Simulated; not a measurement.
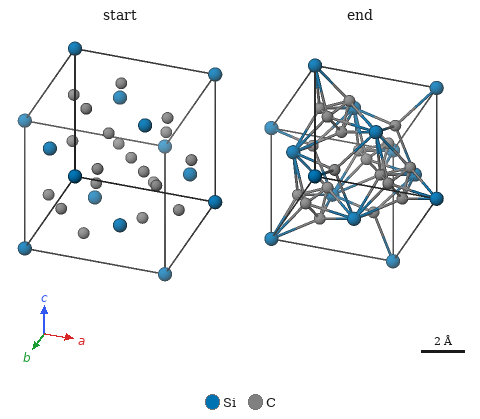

The structure of solid SiC5 (a generated structure, set up in F-43m) (coarse preliminary run) before (left) and after (right) a relaxation, at one scale.

The picture is a ball-and-stick view of the conventional cell (4 times the calculation's cell), seen from a free direction. Lengths and directions refer to the drawn axes.

Computed with DFT PBE, scalar-relativistic, plane waves, PAW. Set-up: plane-wave cutoff 420 eV; k-point mesh 4 × 4 × 4; occupations gaussian; smearing width 0.1 eV; no spin polarisation; cell and atoms relaxed; force threshold 0.04 eV/Å; at most 70 steps.

What changed between the two?

Answer. The largest moves relative to the cell, 0.37 Å, are those of C atoms. Si stays in place. The volume changes by −34.7 %, with a = b = c 7.083 → 6.146 Å (−13.2 %). Some distances before and after: C–C 2.504 → 1.563 Å, C–Si 2.936 → 2.510 Å, C–Si 3.067 → 2.661 Å. New near contacts form: C–C (2.50 → 1.56 Å). The space group stays F-43m (No. 216). The energy falls by 7.829 eV per cell of the calculation in 7 accepted moves (8 points after the start). Largest force component: 0.11 eV/Å at the start, 0.005 eV/Å at the end. Pressure: −24.27 GPa at the start and −0.26 GPa at the end. The SCF was repeated once at an unchanged geometry on a basis and grid sized afresh for the cell, which shifted the energy by 15.8 meV per cell of the calculation at most. The run took 15 s on 1 thread of Intel(R) Xeon(R) Processor @ 2.70GHz, with other jobs on the host, peak memory 0.36 GiB.
